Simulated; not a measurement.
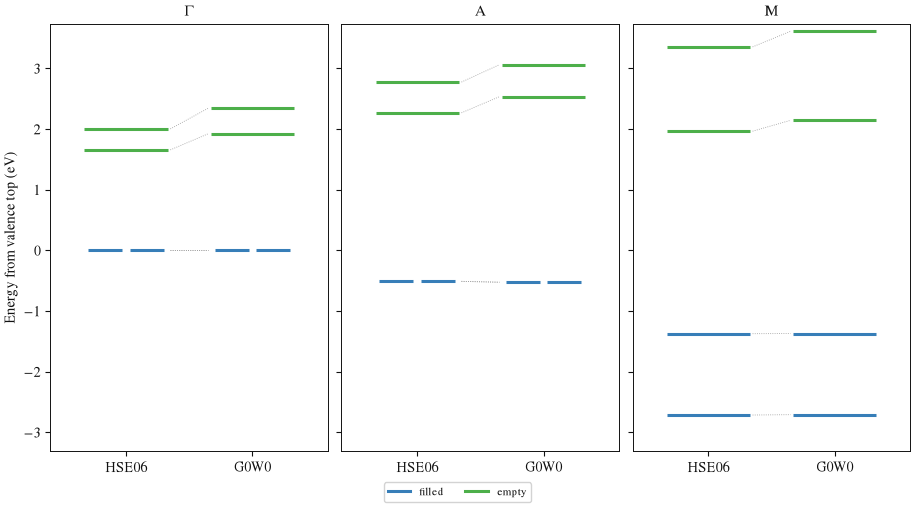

Levels at Γ, A and M in HSE06 and in G0W0, each set counted from its own valence top.

System: Ga₂AsP (ordered alloy on wurtzite lattice), space group P3m1, 4 atoms in the cell, relaxed with r2SCAN; a = 3.918 Å, c = 6.459 Å (hexagonal axes). Starting point: HSE06, built-in PAW set, no spin polarisation, no spin-orbit coupling, 6×6×2 k mesh, 420 eV cutoff, fixed occupations. Many-body step: G0W0 with empty bands 323, screening cutoff 140 eV and frequency treatment contour deformation.

What does G0W0 do to the gap?

Answer. Over the k points that were corrected, the smallest gap goes from 1.66 eV in HSE06 (direct at Γ) to 1.92 eV in G0W0 (direct at Γ), a change of +0.26 eV (+16 %).

What are the quasiparticle weights at the band edges?

Answer. The quasiparticle weight (renormalisation factor) lies between 0.76 and 0.81 for the top filled and first empty levels.

Is the correction a rigid shift of the empty levels?

Answer. Counted from the valence top, the lowest empty level moves by +0.26 eV at Γ, +0.26 eV at A and +0.17 eV at M; over the 11 points that were corrected the shifts run from +0.09 to +0.26 eV: a spread of 0.17 eV on a mean of 0.21 eV, so one scissor shift doesn't describe this level. Only two empty levels a point were corrected, so a higher one could drop under them.

```csv
k point,HSE06 direct gap (eV),G0W0 direct gap (eV)
Γ,1.66,1.92
A,2.78,3.06
M,3.34,3.51
```

The k mesh is coarse (spacing up to 0.49 Å⁻¹), so the values aren't converged, least of all with exact exchange. The filled d shell of Ga makes GW gaps converge slowly, so they lie under their value at the basis limit. Spin-orbit coupling is left out, which matters for As. The PAW data sets were made with another functional. The cell was built by a generator and needn't be a form met in nature. Bands, cutoffs and mesh are finite, so these values aren't at the basis limit.

Time and hardware: the run behind this (4 atoms in its input) took 8.7 min of wall time on 2 threads of Arm Neoverse V2, with a peak memory of 1.7 GiB. The command was `dft run input.yaml --threads 2 --pin off --max-ram 3686MiB --backend cpu --events-out ev --progress --plain --runs-dir out`. The host was shared, and the program was a development build.
